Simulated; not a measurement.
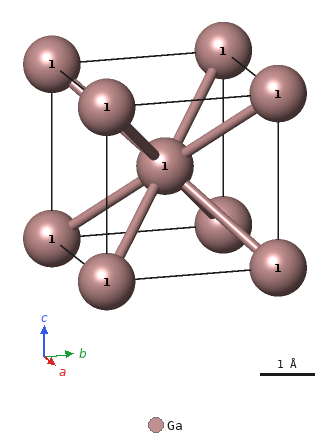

The input geometry (ball-and-stick view of the cell 2 times as large as that of the calculation, set on its symmetry axes, seen slightly off an axis; atoms are numbered from 1 in the order of the input). Near neighbours in the crystal (not all of them lie inside the picture): Ga has 8 Ga at 2.91 Å.

## Run report: Ga, geometry relaxation

System: Ga (Im-3m, 1 atom in the cell).
Method: DFT, PBE, PAW with the program's default frozen-core files, scalar-relativistic, no spin polarisation.

The structure was built on a prototype by a generator; it need not be a known phase. It belongs to a series of runs on one base structure; here: cell relaxed at zero pressure. Figures and captions count atoms from 1; the log counts them from 0 in places.

### What the program printed
```
Engine: dft, aarch64-unknown-linux-gnu
Pseudopotentials: kind: paw
Pseudopotential: Ga, paw, valence charge 13, recommended cutoff 420 eV (normal), Ga.paw
Functional definition: PBE
  parameter kappa = 0.804
  parameter beta = 0.06672455060314922
  exchange = pbe_x(kappa = kappa, mu = beta*pi^2/3)
  correlation = pbe_c(beta = beta)
Crystal: 1 atoms, lattice volume = 19.000 Å³
Basis set: ecut = 420 eV, 369 PW (Γ), exchange–correlation on 40×40×40 points (8 copies of the dense FFT grid, shifted against one another)
Bands: 11, of which v1, the nominal top of the filled ones, is band 7 counted from 1 (6 counted from 0)
Symmetry: 48 space group operations
Space group: Im-3m (ITA 229), of the structure as read, at distance tolerance 2.7e-5 Å
k-points: 256 of 8000
Non-local potential: Ga, projectors of the file, l = 0: 2, l = 1: 2, l = 2: 3, l = 3: 1
PAW form: soft (Blöchl's): semilocal exchange-correlation on the pseudo side does not see the compensation charge
PAW one-centre angular grid: Ga, 590 points (default); XC on 64 Gauss nodes
Initial density: superposition of atomic densities (neutral atoms: chi_scale 0, normalization atom), corrected by the library's trained network
Initial wavefunctions: pseudopotential atomic-orbital guess
Functional: x = pbe(κ = 0.804, μ = 0.2195149727645171), c = pbe(β = 0.06672455060314922)
SCF iter   1: F=—  HF=-3782.988828 eV  |F-HF|=—  |Δ(HF+E_count)|=         —  Δρ=1.50e-3  dr2=1.24e-4  ethr=1.77e-3  ⟨swp⟩=5.0  Hψ=16628  notcnv=0
preconditioner: auto → none  [metal: Δε(μ)=0.034 eV  Ē_g=21.547 eV  σ=0.100 eV  W_gap=0.08  n_scr=0 (ndim 8)  ℏωp=30.7 eV  f_vac=0.000  D(μ)=0.45/eV (n_scr^D=0)]
SCF iter   2: F=—  HF=-3782.988707 eV  |F-HF|=—  |Δ(HF+E_count)|=   1.21e-4  Δρ=4.40e-4  dr2=2.98e-5  ethr=9.56e-7  ⟨swp⟩=2.0  Hψ=6298  notcnv=0
SCF iter   3: F=—  HF=-3782.988697 eV  |F-HF|=—  |Δ(HF+E_count)|=   1.03e-5  Δρ=3.64e-4  dr2=7.24e-6  ethr=2.29e-7  ⟨swp⟩=2.0  Hψ=4419  notcnv=0  defer=4
SCF iter   4: F=—  HF=-3782.988698 eV  |F-HF|=—  |Δ(HF+E_count)|=   1.19e-6  Δρ=1.16e-4  dr2=1.17e-6  ethr=5.57e-8  ⟨swp⟩=2.0  Hψ=4212  notcnv=0  defer=4
iter 5 did not close the SCF: its close was put off for the readings that it lacked (scf_convergence_deferred on its scf_iter line)
SCF iter   5: F=-3782.988697 eV  HF=-3782.988697 eV  |F-HF|=4.01e-9  |Δ(HF+E_count)|=   1.01e-6  Δρ=9.09e-6  dr2=7.72e-9  ethr=8.98e-9  ⟨swp⟩=2.0  Hψ=4367  notcnv=0  defer=4
SCF iter   6: F=-3782.988697 eV  HF=-3782.988697 eV  |F-HF|=6.64e-11  |Δ(HF+E_count)|=   3.87e-9  Δρ=1.08e-6  dr2=9.59e-11  ethr=5.94e-11  ⟨swp⟩=4.1  Hψ=13273  notcnv=0
SCF 1 converged in 6 iterations: F = -3782.988697 eV  dr2 = 9.59e-11
  greatest PAW one-centre occupation: 0.995 electrons in one spin orbital (limit 2), on the Ga atom at site 0 (counted from 0), in its partial waves of l = 2
relax step   1: F+E_penalty+E_count = -3782.98869696 eV  Δ(F+E_penalty+E_count) = +0.000e0 eV  max|allowed force component| = 0.000e0 eV/Å  Δτ_max = 0.0000 Å  P = +0.549 GPa  Ω = 19.000 Å³  (6 SCF iters, dr2 threshold 1.00e-7 eV, accepted)
Crystal: 1 atoms, lattice volume = 19.208 Å³
Initial density: handed on by an earlier stage of this run
Initial wavefunctions: those handed on with the density
iter 1 solved again at ethr=1.79e-7 eV; its pass at ethr=3.10e-3 eV (dr2=2.33e-5 eV) is discarded
SCF iter   1: F=—  HF=-3782.989007 eV  |F-HF|=—  |Δ(HF+E_count)|=         —  Δρ=2.77e-4  dr2=1.64e-5  ethr=1.79e-7  ⟨swp⟩=2.0  Hψ=22142  notcnv=0
preconditioner: auto → none  [metal: Δε(μ)=0.033 eV  Ē_g=21.481 eV  σ=0.100 eV  W_gap=0.08  n_scr=0 (ndim 8)  ℏωp=30.5 eV  f_vac=0.000  D(μ)=0.45/eV (n_scr^D=0)]
SCF iter   2: F=—  HF=-3782.989000 eV  |F-HF|=—  |Δ(HF+E_count)|=   6.95e-6  Δρ=1.48e-4  dr2=1.83e-6  ethr=1.26e-7  ⟨swp⟩=2.5  Hψ=4657  notcnv=0
SCF iter   3: F=—  HF=-3782.988999 eV  |F-HF|=—  |Δ(HF+E_count)|=   7.16e-7  Δρ=4.87e-5  dr2=3.59e-7  ethr=1.41e-8  ⟨swp⟩=2.0  Hψ=4095  notcnv=0
SCF iter   4: F=-3782.988999 eV  HF=-3782.988999 eV  |F-HF|=3.09e-9  |Δ(HF+E_count)|=   8.21e-8  Δρ=1.07e-5  dr2=7.47e-9  ethr=7.69e-10  ⟨swp⟩=7.1  Hψ=13475  notcnv=0
SCF 2 converged in 4 iterations: F = -3782.988999 eV  dr2 = 7.47e-9
relax step   2: F+E_penalty+E_count = -3782.98899916 eV  Δ(F+E_penalty+E_count) = -3.022e-4 eV  max|allowed force component| = 0.000e0 eV/Å  Δτ_max = 0.0000 Å  P = +0.017 GPa  Ω = 19.208 Å³  energy of the carried Pulay correction = -6.174e-5 eV  (4 SCF iters, dr2 threshold 1.00e-7 eV, accepted)
Initial wavefunctions: pseudopotential atomic-orbital guess (no wavefunctions were taken with the density)
iter 1 solved again at ethr=9.41e-8 eV; its pass at ethr=3.10e-3 eV (dr2=1.22e-5 eV) is discarded
SCF iter   1: F=—  HF=-3782.989064 eV  |F-HF|=—  |Δ(HF+E_count)|=         —  Δρ=9.02e-6  dr2=3.12e-9  ethr=9.41e-8  ⟨swp⟩=2.4  Hψ=23079  notcnv=0
eigensolver tolerance schedule: the retry pair's looser diagonalisation over-reported the residual by 3920.75 of it (diagonalisation noise at 0.14 of the residual, at the tolerance the schedule requests for it); recorded, not acted on — ethr = c·dr2/N_el stays at c = 1.0e-1
preconditioner: auto → none  [metal: Δε(μ)=0.032 eV  Ē_g=21.474 eV  σ=0.100 eV  W_gap=0.08  n_scr=0 (ndim 8)  ℏωp=30.5 eV  f_vac=0.000  D(μ)=0.45/eV (n_scr^D=0)]
SCF iter   2: F=—  HF=-3782.989062 eV  |F-HF|=—  |Δ(HF+E_count)|=   1.67e-6  Δρ=8.25e-6  dr2=6.75e-9  ethr=2.40e-11  ⟨swp⟩=2.1  Hψ=4585  notcnv=0
SCF iter   3: F=—  HF=-3782.989062 eV  |F-HF|=—  |Δ(HF+E_count)|=   1.35e-9  Δρ=2.36e-6  dr2=2.75e-10  ethr=2.40e-11  ⟨swp⟩=2.0  Hψ=4471  notcnv=0
SCF iter   4: F=-3782.989062 eV  HF=-3782.989062 eV  |F-HF|=1.50e-11  |Δ(HF+E_count)|=  7.13e-10  Δρ=3.60e-7  dr2=8.36e-12  ethr=1.00e-12  ⟨swp⟩=3.7  Hψ=12367  notcnv=0
SCF 3 converged in 4 iterations: F = -3782.989062 eV  dr2 = 8.36e-12
relax step   3: F+E_penalty+E_count = -3782.98906226 eV  Δ(F+E_penalty+E_count) = -6.311e-5 eV  max|allowed force component| = 0.000e0 eV/Å  Δτ_max = 0.0000 Å  P = +0.016 GPa  Ω = 19.208 Å³  stress off target by 1.65e-2 GPa  SCF on the basis re-selected at this cell (its energy is not comparable with the rows above)  (4 SCF iters)
```

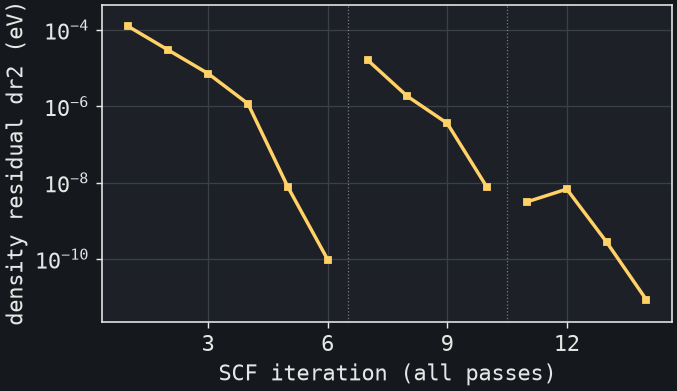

Convergence of the self-consistent field: density residual dr2 against the SCF iteration. The dotted lines part the SCF passes of the relaxation: geometry steps, rejected trials and re-solves on a re-selected basis. The passes take 6, 4 and 4 iterations.

```
basis re-selected at this cell: Δ(F+E_penalty+E_count) = -6.311e-5 eV, ΔP = -0.001 GPa vs the last step (what re-selecting the basis moved, of the pressure what is left beyond the Pulay correction that the steps carried, after the strain that the cell walked since its last selection, with what the two solves' SCF thresholds leave and, on support functions, any second-order correction that the steps lacked; it is no measure of the basis error at this ecutwfc). This SCF's stress stands 1.65e-2 GPa from its target on what of the cell is left free (relax.cell.stress_tol is 5.00e-2 GPa) and its largest allowed force component is 0.00e0 eV/Å (relax.f_tol is 5.00e-3 eV/Å): within both
SCF converged after 4 iterations
Free energy (F): -3782.989062 eV
Harris-Foulkes:  -3782.989062 eV  (|F-HF|=1.50e-11)
Internal energy: -3782.974641 eV  (E = F + TS)
E sigma→0 (E₀):  -3782.981852 eV
Entropy (-TS):   -0.014421 eV (-14.421 meV/atom)
Fermi energy:    9.484490 eV
--- Per-component energies (eV) ---
  E_band       = -37.785958
  E_kinetic    = 114.421489
  E_local      = -1793.879223  (includes V_loc(G=0)·N_el)
  E_nonlocal   = 421.955991
  E_hartree    = 841.417827
  E_xc         = -69.376688
  E_vxc        = -58.084071  (∫ρ·V_xc dr)
  E_paw        = -1985.168576  (= ΣΔE_a)
  E_vpaw       = -405.035663  (= ΣTr[D̂ρ^β])
  E_aug_tail   = -0.000140  (compensation charges beyond the density's cutoff)
  E_ewald      = -1312.345322
  E_smearing   = -0.014421  (= −TS)
  E_closure    = -0.000000  (closes the sum)
  Σ components = -3782.989062   (vs F -3782.989062, Δ=0.00e0)
--- Forces (eV/Å), atoms counted from 1 ---
  atom   1  Ga     0.00000000    -0.00000000     0.00000000
  max |Σ_I F_I| component: 1.23e-32 eV/Å
--- Stress (GPa, compression-positive) ---
        0.016463      -0.000000      -0.000000
        0.000000       0.016463       0.000000
       -0.000000      -0.000000       0.016463
  P = ⅓ Tr σ = 0.0165 GPa (0.165 kbar)
--- Band table (eV; the first three rows and the last of 256) ---
  k-point 0: bands = ["-5.4080", "-5.4080", "-5.4080", "-5.2286", "-5.2286", "-1.4129", "21.8437", "21.8437", "21.8437", "26.2743", "26.2743"]
  k-point 1: bands = ["-5.4100", "-5.4065", "-5.4012", "-5.2306", "-5.2286", "-1.3459", "21.1944", "21.4986", "21.7343", "25.3942", "25.4591"]
  k-point 2: bands = ["-5.4157", "-5.4028", "-5.3812", "-5.2362", "-5.2287", "-1.1444", "19.6226", "20.7288", "21.4176", "24.3649", "24.4777"]
  k-point 255: bands = ["-5.5026", "-5.5026", "-5.1438", "-5.1438", "-5.1438", "10.7977", "11.1026", "11.1026", "11.1026", "15.2231", "15.2231"]
--- Relaxed structure (2 steps of the walk, 2 accepted, 1 SCFs on fresh bases) ---
  F+E_penalty+E_count = -3782.98906226 eV   max|allowed force component| = 0.000e0 eV/Å   (the final SCF, on the basis selected at the relaxed cell)
  cell:  # Å, volume = 19.2079 Å³
    - [-1.6870979632722651, 1.6870979632722651, 1.6870979632722651]
    - [1.6870979632722651, -1.6870979632722651, 1.6870979632722651]
    - [1.6870979632722651, 1.6870979632722651, -1.6870979632722651]
  atoms:
    - { symbol: Ga, position: [0.0, 0.0, 0.0] }
```

### File v_z.tsv
```
# z_ang	v_es[eV]	v_tot[eV]
# format = dft-planar-average/11
# xc	pbe
# density_cutoff_ev	1680
# datasets	Ga=:simpson_from_first_knot:soft
# lattice	-1.687097963	1.687097963	1.687097963
# lattice	1.687097963	-1.687097963	1.687097963
# lattice	1.687097963	1.687097963	-1.687097963
# sites	1
# site	31	0.000000000	0.000000000	0.000000000
0.000000	1.511317e0	-1.037875e1
0.146107	1.654721e0	-1.015572e1
0.292214	2.084399e0	-9.485288e0
0.438321	2.799054e0	-8.375614e0
0.584428	3.794600e0	-6.859088e0
0.730535	5.061403e0	-5.015935e0
0.876642	6.534802e0	-3.015824e0
1.022749	8.012399e0	-1.121372e0
1.168856	9.172323e0	3.382338e-1
1.314963	9.815388e0	1.153639e0
1.461070	1.000598e1	1.396289e0
1.607177	9.815388e0	1.153639e0
1.753284	9.172323e0	3.382338e-1
1.899391	8.012399e0	-1.121372e0
2.045498	6.534802e0	-3.015824e0
2.191605	5.061403e0	-5.015935e0
2.337712	3.794600e0	-6.859088e0
2.483818	2.799054e0	-8.375614e0
2.629925	2.084399e0	-9.485288e0
2.776032	1.654721e0	-1.015572e1
```

### Trajectory as extended XYZ (Å, eV, eV/Å), 3 frames, from step=1 to step=3
```
1
Lattice="-1.6810 1.6810 1.6810 1.6810 -1.6810 1.6810 1.6810 1.6810 -1.6810" Properties=species:S:1:pos:R:3:forces:R:3 step=1 energy=-3782.98870 pressure_GPa=0.55
Ga    0.0000    0.0000    0.0000    0.0000   0.0000   0.0000
1
Lattice="-1.6871 1.6871 1.6871 1.6871 -1.6871 1.6871 1.6871 1.6871 -1.6871" Properties=species:S:1:pos:R:3:forces:R:3 step=2 energy=-3782.98900 pressure_GPa=0.02
Ga    0.0000    0.0000    0.0000    0.0000   0.0000   0.0000
1
Lattice="-1.6871 1.6871 1.6871 1.6871 -1.6871 1.6871 1.6871 1.6871 -1.6871" Properties=species:S:1:pos:R:3:forces:R:3 step=3 energy=-3782.98906 pressure_GPa=0.02
Ga    0.0000    0.0000    0.0000    0.0000   0.0000   0.0000
```

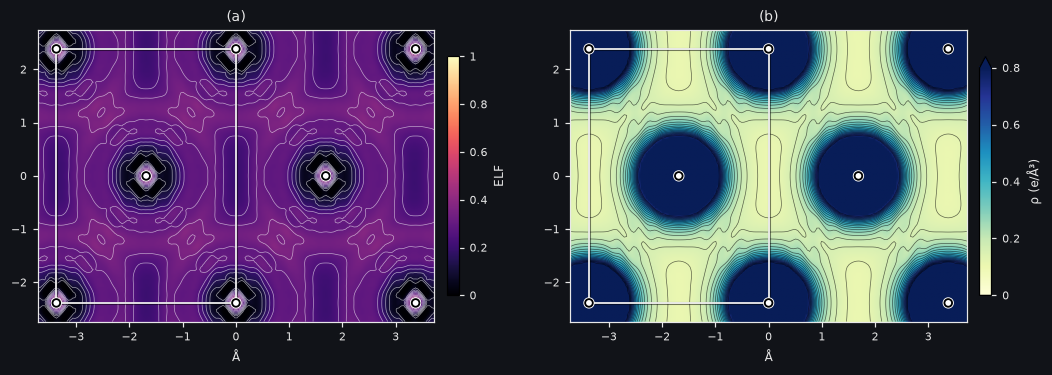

(a) ELF; (b) valence electron density on the (101) plane of the conventional cell. Circles mark the nuclei in the plane (Ga). The section cuts through Ga sites. Away from the nuclei the density in this plane falls to 0.11 e/Å³ at its lowest. The strong features right at Ga lie inside the PAW spheres (semicore, d or f shells) and say nothing about bonding. In a PAW calculation such maps are meaningful between the atoms, not at the nuclei.

This output came from the following input.

### Input file
```yaml
crystal:
  lattice:
    - [-1.6809877034, 1.6809877034, 1.6809877034]
    - [1.6809877034, -1.6809877034, 1.6809877034]
    - [1.6809877034, 1.6809877034, -1.6809877034]
  atoms:
    - { symbol: Ga, position: [0.0, 0.0, 0.0] }
kpoints:
  mp_grid: { grid: [20, 20, 20] }
scf:
  occupations: { method: fermi_dirac, width: 0.1 }
hamiltonian:
  xc: pbe
  pseudopotentials: { kind: paw }
output:
  forces: true
  stress: true
  write_density: true
  write_potential: true
  elf: true
  volumetric_format: npy
relax:
  f_tol: 0.005
  max_steps: 40
  cell: {}
```

Launched with:
```bash
dft run input.yaml --threads 1 --pin off --max-ram 3584MiB --backend cpu --events-out ev --progress --plain --runs-dir out
```

### Key numbers

```tsv
quantity	value
outcome	converged
space group (tolerance 0.01 Å)	Im-3m (229)
electrons treated	13
free energy	−3782.9891 eV
Fermi energy	9.484 eV
pressure	0.02 GPa
final volume	19.21 Å³
largest force (length of the vector) at the end	under 0.001 eV/Å
final cell	a = 2.922 Å, b = 2.922 Å, c = 2.922 Å, α = 109.47°, β = 109.47°, γ = 109.47°
hardware	1 thread of Arm Neoverse V2, 24 GiB of memory available, shared host
wall time	6.9 s
peak memory	0.34 GiB
```
